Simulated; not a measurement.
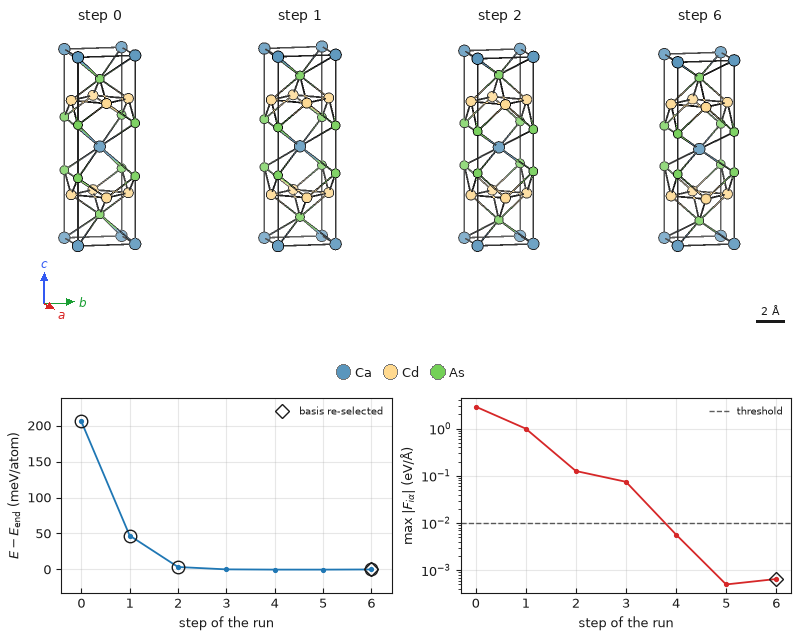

Frames of a relaxation of crystalline CaCd2As2 (built on the BaCu2S2-139 type type), marked on the history of the run. A ball-and-stick model of the conventional cell (2 times the calculation's cell), seen slightly off an axis. Lengths and directions refer to the drawn axes.

Theory: DFT, PBEsol, plane waves, PAW.

Input file:
```yaml
crystal:
  lattice:
    - [-2.10861943, 2.10861943, 6.83616913]
    - [2.10861943, -2.10861943, 6.83616913]
    - [2.10861943, 2.10861943, -6.83616913]
  atoms:
    - { symbol: Ca, position: [0.0, 0.0, 0.0] }
    - { symbol: Cd, position: [0.75, 0.25, 0.5] }
    - { symbol: Cd, position: [0.25, 0.75, 0.5] }
    - { symbol: As, position: [0.64101112, 0.64101112, 0.0] }
    - { symbol: As, position: [0.35898888, 0.35898888, 0.0] }
kpoints:
  mp_grid: { grid: [8, 8, 8] }
hamiltonian:
  xc: pbesol
scf:
  occupations: { method: fermi_dirac, width: 0.03 }
relax:
  f_tol: 0.01
  cell: {}
  max_steps: 120
```

Run as
```bash
dft run input.yaml --threads 2 --pin off --max-ram 2211MiB --backend cpu --events-out ev --progress --plain --runs-dir out
```

**Describe the path.**

After 5 accepted moves (6 points after the start) the energy has fallen by 206 meV per atom. The largest force component goes from 2.9 to 0.00065 eV/Å. Pressure: 5.63 GPa at the start and 0.01 GPa at the end. At 1 point the geometry stayed and the basis and grid were re-selected for the new cell (energy shift of 0.2 meV per atom at most each time). The largest moves relative to the cell, 0.41 Å, are those of As4 and As5. As4 goes along −c. Ca and Cd stay in place. The drawn cell changes as follows: a = b 4.217 → 4.158 Å (−1.4 %), c 13.672 → 13.307 Å (−2.7 %); the volume changes by −5.4 %. Near-neighbour distances that change, for instance: As4–As5 3.856 → 2.926 Å, Ca1–As4 3.551 → 3.284 Å, Cd2–As4 2.582 → 2.792 Å, Cd2–Cd3 2.982 → 2.940 Å. The space group stays I4/mmm (No. 139). The run took 67 s on 2 threads of Arm Neoverse V1, on a shared host, peak memory 0.54 GiB. Energy changes below include the shifts from bases selected anew. From step 0 to 1: As atoms move most (0.20 Å), volume +1.6 %, energy −159 meV per atom. From step 1 to 2: As atoms move most (0.19 Å), volume −7.4 %, energy −43.7 meV per atom. From step 2 to 6: As atoms move most (0.03 Å), volume +0.6 %, energy −3.4 meV per atom.
